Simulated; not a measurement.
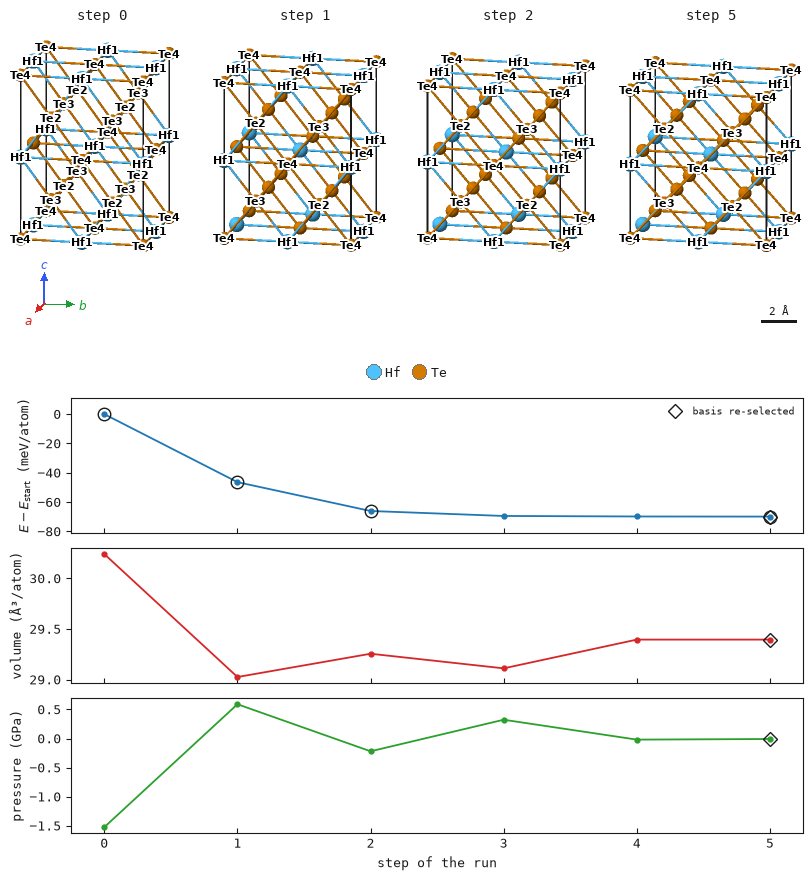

Frames of a relaxation of a crystal of HfTe3 (a generated structure, set up in Fmmm) (coarse preliminary run), marked on the history of the run. A ball-and-stick model of the conventional cell (4 times the calculation's cell), seen slightly off an axis. Lengths and directions refer to the drawn axes.

The calculation used DFT PBE, scalar-relativistic, plane waves, PAW. (plane-wave cutoff 420 eV; k-point mesh 4 × 4 × 4; occupations gaussian; smearing width 0.1 eV; no spin polarisation; cell and atoms relaxed; force threshold 0.04 eV/Å; at most 70 steps)

Describe the path.

Answer. The energy falls by 69.9 meV per atom in 4 accepted moves (5 points after the start). All forces vanish by symmetry, so only the cell relaxes. The pressure goes from −1.52 to −0.01 GPa. At 1 point the geometry stayed and the basis and grid were re-selected for the new cell (energy shift of 0.1 meV per atom at most each time). No atom moves by more than 0.005 Å relative to the cell. Cell: a 6.858 → 6.652 Å (−3.0 %), b 7.249 → 8.036 Å (+10.9 %), c 9.732 → 8.798 Å (−9.6 %). Volume −2.8 %. Among the contacts that change: Hf1–Te4 3.625 → 4.018 Å, Hf1–Te4 (another image) 3.429 → 3.326 Å, Te2–Te4 3.034 → 2.979 Å, Hf1–Te2 3.034 → 2.979 Å. Bond angles that change, for instance: Te2–Te4–Te3 73.4° → 84.8°, Hf1–Te3–Te4 73.4° → 84.8°, Te2–Hf1–Te3 106.6° → 95.2°. The space group stays Fmmm (No. 69). The run took 41 s on 1 thread of Arm Neoverse V1, with other jobs on the host, peak memory 0.44 GiB. Energy changes below include the shifts from bases selected anew. From step 0 to 1: volume −4.0 %, energy −46.4 meV per atom. From step 1 to 2: volume +0.8 %, energy −19.7 meV per atom. From step 2 to 5: volume +0.5 %, energy −3.8 meV per atom.
